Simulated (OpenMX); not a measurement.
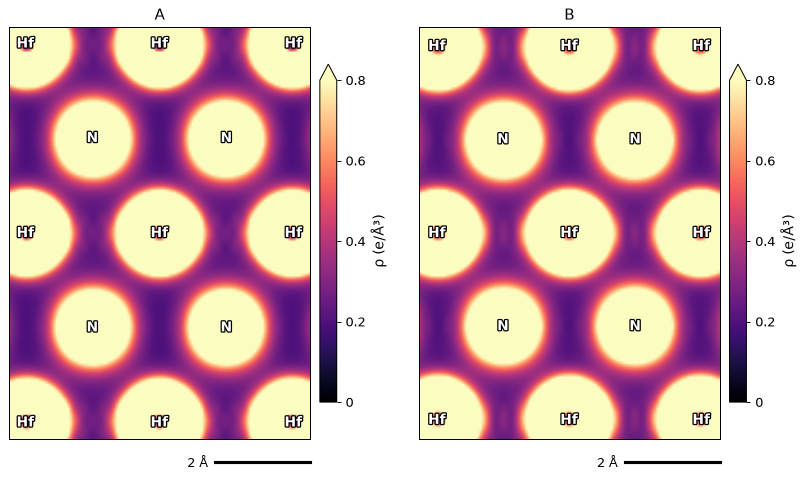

HfN. The valence electron density of two cells that differ in size, on the (011) plane of each (indices in the axes of the calculation cell), at one length scale and on one colour scale; one has 10.8 and the other 11.3 Å³ an atom.

Space group Pm-3m; a generated structure, not necessarily the stable one.

Theory: OpenMX, Kohn-Sham DFT of a periodic cell, PBE, OpenMX 2013 PBE set.

In a pseudopotential calculation such maps are meaningful between the atoms, not at the nuclei.

The larger cell:

```xyz
2
Lattice="2.8250 0.0000 0.0000 0.0000 2.8250 0.0000 0.0000 0.0000 2.8250" Properties=species:S:1:pos:R:3 pbc="T T T"
Hf    1.4125    1.4125    1.4125
N     0.0000    0.0000    0.0000
```

The smaller cell: a = 2.787 Å, b = 2.787 Å, c = 2.787 Å, α = 90.00°, β = 90.00°, γ = 90.00°.

Q: Which panel shows the smaller cell, and what does the compression change?

A: Panel B is the smaller cell, by 4 % in volume. From the larger cell to the smaller, the shortest Hf–Hf contact goes from 2.83 to 2.79 Å, and the density at its midpoint from 0.27 to 0.31 e/Å³; Hf–N goes from 2.45 to 2.41 Å, and the density at its midpoint from 0.33 to 0.35 e/Å³; the pressure goes from −2.4 to 7 GPa.

Time and hardware: of two timed runs behind this (PBE single point; inputs of 2 atoms), the shorter took 5.1 min of wall time and the longer 5.3 min, on one thread of Intel Xeon Platinum 8488C (Sapphire Rapids). Launch command: `openmx HfN.dat -nt 1 > HfN.std`. The hosts were shared, so the times are rough.
